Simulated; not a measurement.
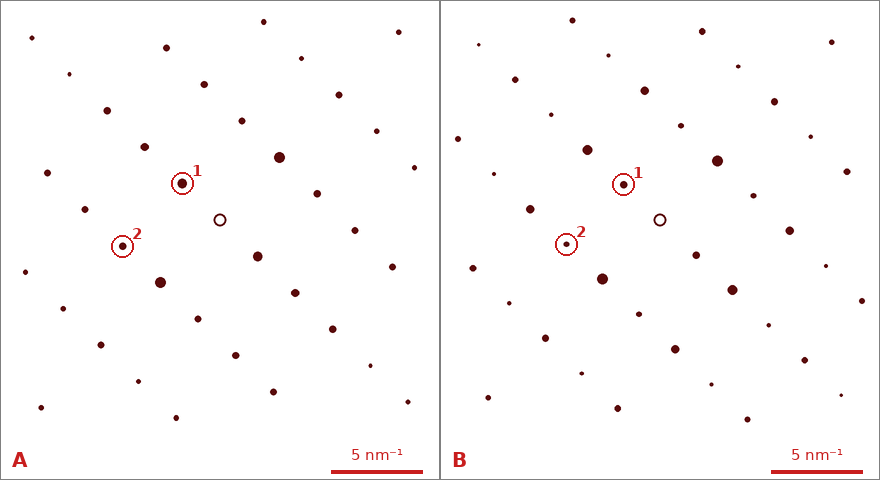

Kinematic electron diffraction patterns (200 kV, B = 0.5 Å², same scale) along [110] of the run's own cell, for the start and the end of one relaxation of LaAs with the program, DFT, PAW plane waves, r2scan. k mesh 5×5×5. The start is a generated model structure, and the relaxation ends in the nearest stationary point of its symmetry, not necessarily the ground state. Spot 1 is 0 0 -1 and spot 2 is -1 1 -1 in both.

Start structure:

```
La As
1.0
     0.14570    3.04916    3.07467
     3.11325    0.10006    3.12031
     3.09252    3.07407    0.12080
La As
1 1
Direct
  0.48468 0.57332 0.43883
  0.93860 0.00659 0.07839
```

### Which pattern belongs to the start structure, and which to the relaxed one?

A is the start: its cell gives d(1) = 3.448 Å, d(2) = 1.795 Å and an angle of 59.1°. B is the relaxed structure, with d(1) = 3.582 Å (+3.9 %), d(2) = 1.871 Å (+4.2 %) and 58.5°.

### Name reflections whose intensity changes strongly on relaxation.

0 0 3 goes from 22 to 1.6 % of the strongest spot; 1 -1 3 goes from 15 to 0.99 % of the strongest spot; 0 0 1 goes from 60 to 20 % of the strongest spot.

### What did the relaxation do to the structure and the energy?

The volume changed by +7.9 % to 29.85 Å³ an atom; with the mean shift removed, the atoms moved by up to 0.25 Å relative to the cell; the space group went from P1 (No. 1) to Fm-3m (No. 225); the free energy fell by 290 meV an atom. Relaxed cell: a = 4.387 Å, b = 4.387 Å, c = 4.387 Å, α = 60.01°, β = 60.00°, γ = 60.00°.

The run behind this (2 atoms in its input) took 88 s of wall time on 2 threads of Arm Neoverse V1, with a peak memory of 0.6 GiB. The command was `dft run input.yaml --threads 2 --pin off --max-ram 2560MiB --backend cpu --events-out ev --progress --plain --runs-dir out`. The host was shared, so the time is rough. The program was a development build.
